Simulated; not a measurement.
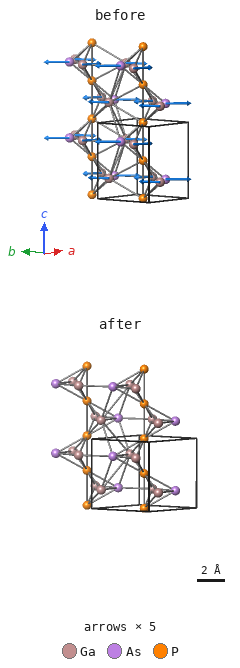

The structure of solid Ga₂AsP (built on the K2PAu-63 type type) before (top) and after (bottom) a relaxation, at one scale. The blue arrows give the displacements (the part carried along by the change of the cell is left out), magnified 5 times.

Style: ball-and-stick. Shown: the cell of the calculation, repeated 1 × 2 × 2 with one cell outlined, from a free direction.

Level of theory: DFT, PBEsol, plane waves, PAW.

Input
```yaml
crystal:
  lattice:
    - [4.47506313, -3.38417164, 0.0]
    - [4.47506313, 3.38417164, 0.0]
    - [0.0, 0.0, 5.66842654]
  atoms:
    - { symbol: Ga, position: [0.68195813, 0.97398888, 0.75] }
    - { symbol: Ga, position: [0.31804187, 0.02601112, 0.25] }
    - { symbol: Ga, position: [0.97398888, 0.68195813, 0.25] }
    - { symbol: Ga, position: [0.02601112, 0.31804187, 0.75] }
    - { symbol: As, position: [0.74805295, 0.25194705, 0.25] }
    - { symbol: As, position: [0.25194705, 0.74805295, 0.75] }
    - { symbol: P, position: [0.5, 0.5, 0.5] }
    - { symbol: P, position: [0.5, 0.5, 0.0] }
kpoints:
  mp_grid: { grid: [4, 4, 4] }
hamiltonian:
  xc: pbesol
scf:
  occupations: { method: fermi_dirac, width: 0.03 }
relax:
  f_tol: 0.01
  cell: {}
  max_steps: 120
```

Run as
```bash
dft run input.yaml --threads 2 --pin off --max-ram 29491MiB --backend cpu --events-out ev --progress --plain --runs-dir out
```

What changed between the two?

Answer. The largest moves relative to the cell, 0.39 Å, are those of As5 and As6. As5 goes along [1 −1 0]. By element the largest moves are As 0.39 Å, Ga 0.35 Å. P stays in place. The volume changes by −13.3 %, with a = b 5.611 → 5.359 Å (−4.5 %), c 5.668 → 5.194 Å (−8.4 %), γ 74.2° → 93.9°. Some distances before and after: Ga1–P7 3.406 → 2.702 Å, As5–P7 2.197 → 2.671 Å, Ga1–P7 (another image) 3.181 → 3.637 Å, Ga1–As6 3.016 → 2.672 Å. Bond angles that change, for instance: P7–As6–P8 80.3° → 58.2°. The space group stays Cmcm (No. 63). Over 14 accepted moves (16 points after the start) the energy falls by 367 meV per atom. Largest force component: 3.3 eV/Å at the start, 0.0058 eV/Å at the end. The pressure goes from 1.76 to 0.01 GPa. At 2 points the geometry stayed and the basis and grid were re-selected for the new cell (energy shift of 1.4 meV per atom at most each time). The run took 87 s on 2 threads of AMD EPYC 7R13 Processor (Zen 3), on a shared host, peak memory 0.72 GiB.
